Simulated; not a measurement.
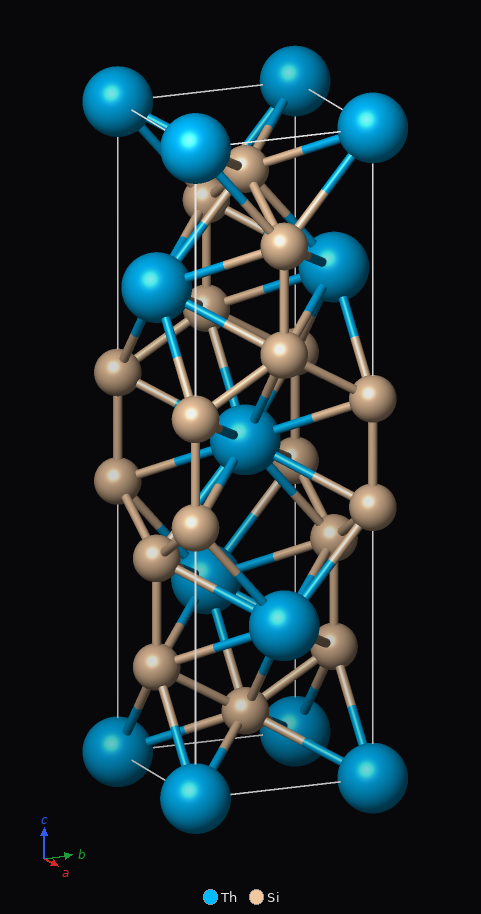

Drawn in the ball-and-stick manner and seen slightly off an axis. The conventional unit cell is outlined; an atom on or near a face, edge or corner is repeated at each equivalent position. Cell: a = 4.14 Å, b = 4.14 Å, c = 14.40 Å, α = 90.00°, β = 90.00°, γ = 90.00°.

The initial geometry was a structure type known for this compound. Earlier steps of the study may have refined or changed the cell and positions. A calculation with the program used it as input.

**Describe the crystal.**

The material is ThSi2. Space group: I4_1/amd (No. 141). Lattice: body-centred tetragonal. It has 12 atoms to the cell (4 Th, 8 Si). The coordination shell of Th holds twelve Si at about 3.2 Å. Each Si atom is coordinated by six Th and three Si (about 3.2 Å to Th, 2.4 Å to Si). The bonds build a three-dimensional framework.

Results below were computed with DFT r2SCAN, scalar-relativistic, plane waves, PAW; the settings were a plane-wave cutoff of 500 eV, k-points about 0.21 Å⁻¹ apart, Gaussian smearing of 0.05 eV, no spin polarisation.

**What is the band gap, if any?**

A metal: bands cross the Fermi level.

**How are the electrons shared out in a Bader analysis?**

Th +1.66 e; Si -0.83 e.

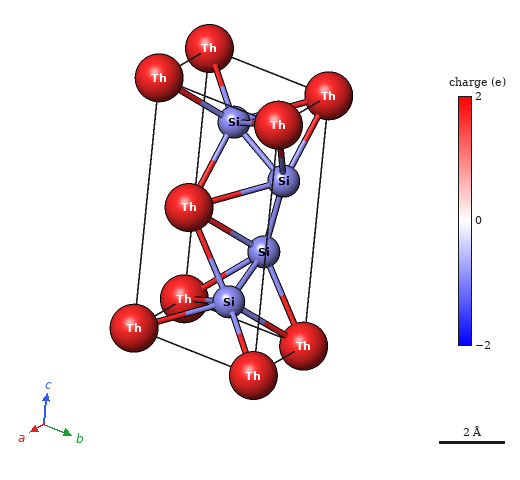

The atoms coloured by those charges. The run's cell of 6 atoms is drawn in a reduced setting, so axes and origin can differ from the first picture.

**Do the forces and the stress vanish for this geometry?**

Yes. All forces vanish to within 0.01 eV/Å. The pressure is 0.0 GPa, close to zero.

Cost: the r2SCAN single point behind this (6 atoms in its input) took 37 s on 8 threads (processor not recorded). The program was a development build.
